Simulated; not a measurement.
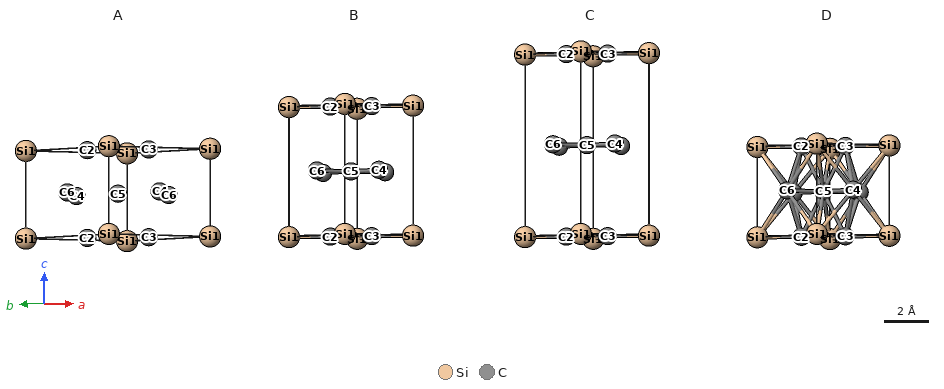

4 geometries from one relaxation of crystalline SiC5 (a generated structure, set up in P6/mmm) (coarse preliminary run), in shuffled order. Style: ball-and-stick. Shown: the cell of the calculation, from a free direction.

The calculation used an electronic-structure code, DFT PBE, scalar-relativistic, plane waves, PAW. Settings: plane-wave cutoff 420 eV; k-point mesh 6 × 6 × 4; occupations gaussian; smearing width 0.1 eV; no spin polarisation; cell and atoms relaxed; force threshold 0.04 eV/Å; at most 70 steps.

> Put them in the order of the run, from the start to the converged end.

A, D, B, C. They are steps 0, 7, 18, 37, at +1724 meV per atom, +578 meV per atom, +54.4 meV per atom relative to the last. Over 32 accepted moves (37 points after the start) the energy falls by 1724 meV per atom. All forces vanish by symmetry, so only the cell relaxes. Pressure: −24.62 GPa at the start and −0.06 GPa at the end. At 5 points the geometry stayed and the basis and grid were re-selected for the new cell (energy shift of 75.3 meV per atom at most each time). No atom moves by more than 0.005 Å relative to the cell. The volume changes by −6.0 %, with a = b 4.959 → 3.334 Å (−32.8 %), c 4.041 → 8.405 Å (+108.0 %). Near-neighbour distances that change, for instance: C2–C3 2.863 → 1.925 Å, Si1–C2 2.863 → 1.925 Å, C4–C5 2.479 → 1.667 Å. New near contacts form: C4–C5 (2.48 → 1.67 Å), C4–C6 (2.48 → 1.67 Å), C5–C6 (2.48 → 1.67 Å), Si1–C2 (2.86 → 1.92 Å). The space group stays P6/mmm (No. 191).

Limits of the set-up: the k-point mesh may be coarse for a cell with partly filled bands.

The PBE cell relaxation behind this (6 atoms in its input) took 96 s of wall time on one thread of Intel Xeon at 2.7 GHz, with a peak memory of 0.38 GiB. The command was `dft run input.yaml --threads 1 --pin off --max-ram 2560MiB --backend cpu --events-out ev --progress --plain --runs-dir out`. The host was shared, and the program was a development build.
